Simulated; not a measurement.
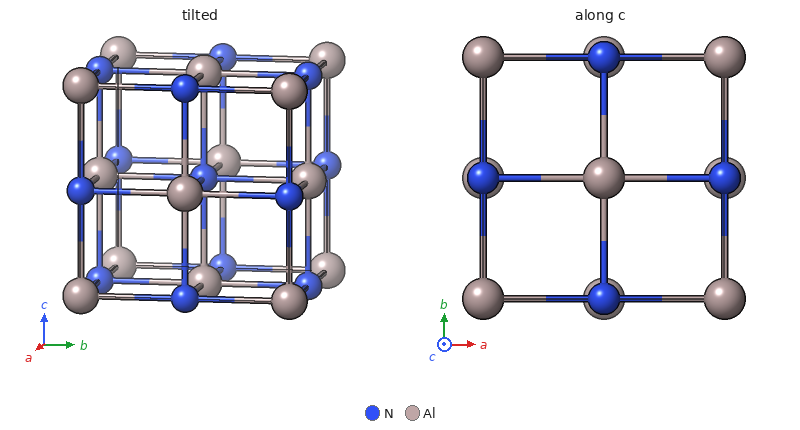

Ball-and-stick drawing of the structure, looking slightly off an axis and along the c axis. Thin lines show the drawn cell (a repeat of the simulation cell), with boundary atoms drawn in all their periodic places.

AlN, a = 4.025 Å, b = 4.025 Å, c = 4.038 Å, α = 90.00°, β = 90.00°, γ = 90.00°. Within 0.01 Å the space group is Fm-3m (No. 225), face-centred cubic: rock salt (NaCl type). The model was built from a structure type filled with these elements by a generator (whether the compound takes this form wasn't checked). The cell was then strained or its atoms displaced on purpose. The program was used for an electronic-structure calculation on it.

This one geometry was computed with an electronic-structure code (DFT, plane waves, PAW) at three levels of theory: PBE, HSE06 and r2SCAN. It was relaxed with r2SCAN and then strained.

Q: Which level gives the highest pressure at this volume, and what does that say about its equilibrium volume?

A: Highest: PBE (8.2 GPa), which points to the largest equilibrium volume. Lowest, with the smallest volume: HSE06 (0.2 GPa). Levels within 0.5 GPa of each other can't be told apart.

Q: How does the band gap change with the level of theory?

A: PBE: a gap of 4.71 eV, indirect; r2SCAN: a gap of 5.56 eV, indirect; HSE06: a gap of 6.12 eV, indirect.

Q: Collect the results in a table.

A:
| level | cutoff (eV) | k-mesh of the run's cell | gap (eV) | pressure (GPa) |
| --- | --- | --- | --- | --- |
| PBE | 420 | 10×10×10 | 4.71 | 8.2 |
| HSE06 | 420 | 8×8×8 | 6.12 | 0.2 |
| r2SCAN | 500 | 10×10×10 | 5.56 | 1.7 |

Gaps are taken on the k-mesh, the band path or extra points of each run.

Wall-clock times with 2 atoms in the input: PBE single point, 0.69 s; r2SCAN single point, 1.3 s; HSE06 single point, 16 s. They ran on 4 threads (processor not recorded). The times give a sense of scale, and aren't a controlled comparison. The program was a development build.
